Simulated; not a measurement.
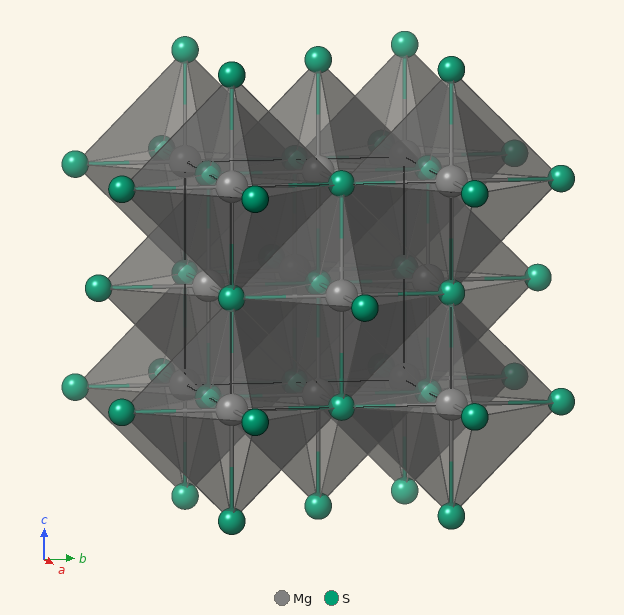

The crystal in a polyhedral representation, seen slightly off an axis. The edges of the conventional unit cell are marked. Some neighbours outside the box are added.

MgS, rock salt (NaCl type), space group Fm-3m (No. 225), a = 5.186 Å, b = 5.186 Å, c = 5.186 Å, α = 90.00°, β = 90.00°, γ = 90.00°. Source of the structure: a structure type filled with these elements by a generator (whether the compound takes this form wasn't checked). The cell was then strained or its atoms displaced on purpose. The program was used for an electronic-structure calculation on it.

This one geometry was computed with an electronic-structure code (DFT, plane waves, PAW) at three levels of theory: HSE06, r2SCAN and PBE. It was relaxed with r2SCAN and then strained.

> Which level gives the highest pressure at this volume, and what does that say about its equilibrium volume?

Highest: PBE (1.9 GPa), which points to the largest equilibrium volume. Lowest, with the smallest volume: HSE06 (0.4 GPa) and r2SCAN (0.8 GPa). Levels within 0.5 GPa of each other can't be told apart.

> How does the band gap change with the level of theory?

PBE: a gap of 2.81 eV, indirect; r2SCAN: a gap of 3.48 eV, indirect; HSE06: a gap of 3.83 eV, indirect.

> Collect the results in a table.

| level | cutoff (eV) | k-mesh of the run's cell | gap (eV) | pressure (GPa) |
| --- | --- | --- | --- | --- |
| HSE06 | 420 | 6×6×6 | 3.83 | 0.4 |
| r2SCAN | 500 | 8×8×8 | 3.48 | 0.8 |
| PBE | 420 | 8×8×8 | 2.81 | 1.9 |

Gaps are taken on the k-mesh or band path of each run.

Wall time of the runs with 2 atoms in the input: PBE single point, 0.31 s; r2SCAN single point, 0.53 s; HSE06 single point, 6.8 s. They ran on 4 threads (processor not recorded). Launch command: `dft run input.yaml --threads 4 --pin off --max-ram 3686MiB --backend cpu --events-out ev --progress --plain --runs-dir out`. This isn't a like-for-like benchmark. The program was a development build.
